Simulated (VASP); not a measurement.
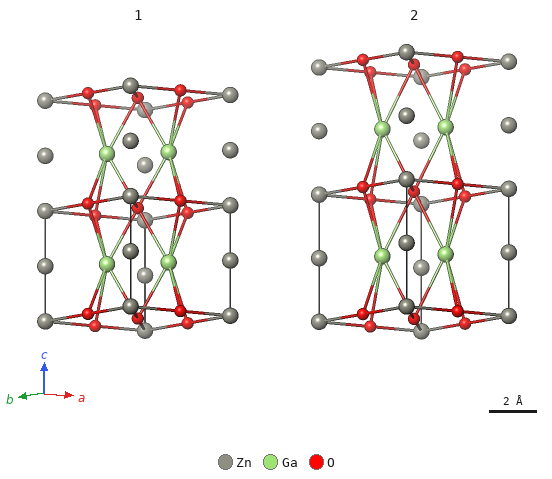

Two geometries of solid Zn2Ga2O3 (a generated structure, set up in P6/mmm), drawn at one scale. One is the start of a relaxation, the other its converged end. The picture is a ball-and-stick view of the cell of the calculation, repeated 1 × 1 × 2 with one cell outlined, seen from a free direction.

Computed with Kohn-Sham DFT of a periodic cell, PBE, VASP PAW PBE potentials, recommended (VASP). Settings: plane-wave cutoff 520 eV; k-point mesh 4 × 4 × 3; occupations gaussian; smearing width 0.15 eV; no spin polarisation.

Q: Which geometry has the lower energy?

A: Structure 1 is the relaxed one. The run lets cell and atoms move. After 8 geometry steps the energy has fallen by 114 meV per atom. All forces vanish by symmetry, so only the cell relaxes. The pressure goes from −8.80 to −0.80 GPa. The atoms keep their places relative to the cell (all moves are under 0.005 Å). The drawn cell changes as follows: a = b 4.776 → 4.658 Å (−2.5 %), c 5.642 → 4.898 Å (−13.2 %); the volume changes by −17.4 %. Among the contacts that change: Ga–O 3.140 → 2.794 Å, O–Zn 2.388 → 2.329 Å. The space group stays P6/mmm (No. 191). The volume changes by over a tenth within one run on a fixed set of plane waves, so the end point should be relaxed again from the new cell. It ran on 1 thread of Intel(R) Xeon(R) 6975P-C (Granite Rapids), with other jobs on the host.

Limits of the set-up: without a dispersion correction the spacing of layers or molecules that only dispersion holds together is unreliable.

Time and hardware: the PBE cell relaxation behind this (7 atoms in its input) needed 88 s on one MPI rank of Intel Xeon 6975P-C (Granite Rapids). Launch command: `mpirun -np 1 vasp_std > vasp.out`. The machine was shared with other jobs.
